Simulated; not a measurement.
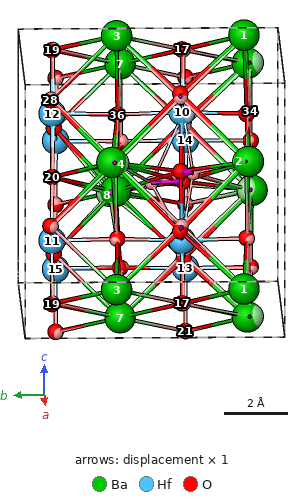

A relaxation of a defect cell of composition Ba$_{8}$Hf$_{8}$O$_{25}$. The starting structure is drawn faded, the final one solid; purple arrows show the displacements, at their true length.

Style: ball-and-stick. Shown: the cell of the calculation (origin shifted), from a free direction.

These are results of DFT, PBEsol, PAW, plane waves, not measurements.

Input
```yaml
crystal:
  lattice:
    - [8.315187, 0.000000, 0.000000]
    - [0.000000, 8.315187, 0.000000]
    - [0.000000, 0.000000, 8.315187]
  atoms:
    - { symbol: Ba, position: [0.004290, 0.000182, 0.000555] }
    - { symbol: Ba, position: [0.995937, 0.001585, 0.501543] }
    - { symbol: Ba, position: [0.000765, 0.500068, 0.000775] }
    - { symbol: Ba, position: [0.001810, 0.500293, 0.498654] }
    - { symbol: Ba, position: [0.499299, 0.995387, 0.000421] }
    - { symbol: Ba, position: [0.500095, 0.998414, 0.500587] }
    - { symbol: Ba, position: [0.503720, 0.497325, 0.000729] }
    - { symbol: Ba, position: [0.543013, 0.540213, 0.497413] }
    - { symbol: Hf, position: [0.253493, 0.251564, 0.250827] }
    - { symbol: Hf, position: [0.248600, 0.246978, 0.748819] }
    - { symbol: Hf, position: [0.250060, 0.754115, 0.248819] }
    - { symbol: Hf, position: [0.249701, 0.745217, 0.751334] }
    - { symbol: Hf, position: [0.750608, 0.253072, 0.247744] }
    - { symbol: Hf, position: [0.752880, 0.249887, 0.752151] }
    - { symbol: Hf, position: [0.749334, 0.754867, 0.250353] }
    - { symbol: Hf, position: [0.751313, 0.750711, 0.746757] }
    - { symbol: O, position: [0.250497, 0.246593, 0.996426] }
    - { symbol: O, position: [0.210590, 0.210048, 0.502134] }
    - { symbol: O, position: [0.251110, 0.749485, 0.005162] }
    - { symbol: O, position: [0.250137, 0.750795, 0.498085] }
    - { symbol: O, position: [0.749299, 0.250898, 0.997114] }
    - { symbol: O, position: [0.746792, 0.250562, 0.501576] }
    - { symbol: O, position: [0.748132, 0.748893, 0.996527] }
    - { symbol: O, position: [0.747476, 0.752439, 0.502278] }
    - { symbol: O, position: [0.000161, 0.247177, 0.251122] }
    - { symbol: O, position: [0.998655, 0.250916, 0.752648] }
    - { symbol: O, position: [0.998269, 0.747184, 0.249573] }
    - { symbol: O, position: [0.000269, 0.749735, 0.754735] }
    - { symbol: O, position: [0.498734, 0.255792, 0.247912] }
    - { symbol: O, position: [0.497437, 0.250230, 0.752007] }
    - { symbol: O, position: [0.500476, 0.751339, 0.252047] }
    - { symbol: O, position: [0.501160, 0.749821, 0.745350] }
    - { symbol: O, position: [0.248191, 0.999429, 0.250618] }
    - { symbol: O, position: [0.258013, 0.997633, 0.751711] }
    - { symbol: O, position: [0.249410, 0.503913, 0.251603] }
    - { symbol: O, position: [0.251383, 0.497848, 0.747389] }
    - { symbol: O, position: [0.749115, 0.000050, 0.246004] }
    - { symbol: O, position: [0.747531, 0.002318, 0.748303] }
    - { symbol: O, position: [0.752700, 0.497937, 0.253265] }
    - { symbol: O, position: [0.747898, 0.499233, 0.749042] }
    - { symbol: O, position: [0.373454, 0.373648, 0.500746] }
  symmetry: { detect: false }
kpoints:
  mp_grid: { grid: [1, 1, 1], shift: [0.25, 0.25, 0.25] }
hamiltonian:
  xc: pbesol
scf:
  occupations: { method: fermi_dirac, width: 0.01 }
relax:
  f_tol: 0.03
  max_steps: 80
  escape_saddle: false
  adjacent_minimum: "off"
output:
  forces: true
  eigenvalues: true
  populations: true
```

Launched with:
```bash
dft run in.yaml --threads 8 --pin off --max-ram 13300MiB --runs-dir r --events-out ev --progress --plain
```

Q: Which element moves most?

A: Oxygen: up to 1.06 Å, against 0.34 Å for barium.

Q: What did the optimiser do to the structure, and how much energy did it gain?

A: Over 9 geometry steps the energy falls by 3.819 eV per cell of the calculation. Largest force component: 3.8 eV/Å at the start, 0.022 eV/Å at the end. The atom that moves furthest is O41 (1.06 Å along [−1 −3 0]). By element the largest moves are O 1.06 Å, Ba 0.34 Å, Hf 0.07 Å. The cell doesn't change. Among the contacts that change: Ba2–O41 4.407 → 3.593 Å, Ba6–O41 3.293 → 2.596 Å, Ba6–O18 2.982 → 3.628 Å, Ba8–O41 1.977 → 2.617 Å. Bond angles that change, for instance: Hf9–O41–Hf10 110.0° → 142.1°, Ba8–O41–Hf10 126.4° → 99.7°, Ba6–O41–Hf9 75.2° → 100.9°.

Limits of the set-up: the periodic images lie only 8.3 Å apart, so the values are limited by the cell's size.

Cost: the PBEsol relaxation behind this (41 atoms in its input) took 64 s of wall time on 8 threads of Arm Neoverse V1. The host was shared with other jobs. The program was a development build.
